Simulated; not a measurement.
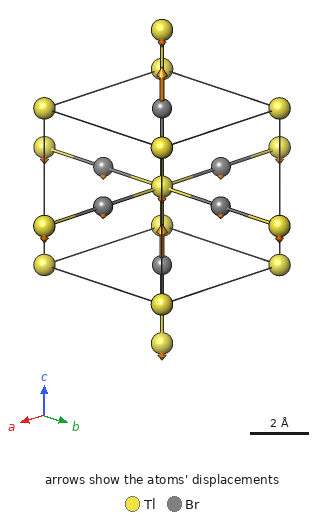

Normal modes of a crystal of Tl2Br3 (a generated structure), space group Pm-3m (No. 221), at the zone centre. The optical levels lie at 38i (×3), 4 (×3), 38 (×3), 130 (×3) cm⁻¹. One mode is drawn. Displacements are drawn as orange arrows; their common scale and sign are arbitrary. A ball-and-stick model of the cell of the calculation, seen from a free direction.

All numbers below come from an electronic-structure code, DFT PBE, scalar-relativistic, plane waves, PAW. Set-up: plane-wave cutoff 420 eV; k-point mesh 8 × 8 × 8; occupations fermi dirac; smearing width 0.15 eV; no spin polarisation.

The frequencies depend somewhat on the k-mesh and the smearing.

Question: To which level does it belong?

Answer: The level at 130 cm⁻¹. This is the T₁u mode (triply degenerate; one member of the set is drawn), the highest optical level (1 lower level is imaginary, so the structure is unstable), infrared-active by symmetry. The Tl (1a) atoms hardly move; all motion is along c; of the bonds it mainly stretches Br–Tl, some lengthening while others shorten; the kinetic energy is shared as Br 86 %, Tl 14 %. The crystal is a metal, so free carriers screen the infrared response.

Limits of the set-up: an odd number of electrons was run without spin polarisation, which fails if the electron would localise.

Time and hardware: the PBE phonon run behind this took 6.2 min (wall time) on one thread of Arm Neoverse V1, with a peak memory of 2 GiB. The command was `dft run input.yaml --threads 1 --pin off --max-ram 3072MiB --backend cpu --events-out ev --progress --plain --runs-dir out`. The host was shared with other jobs. The program was a development build.
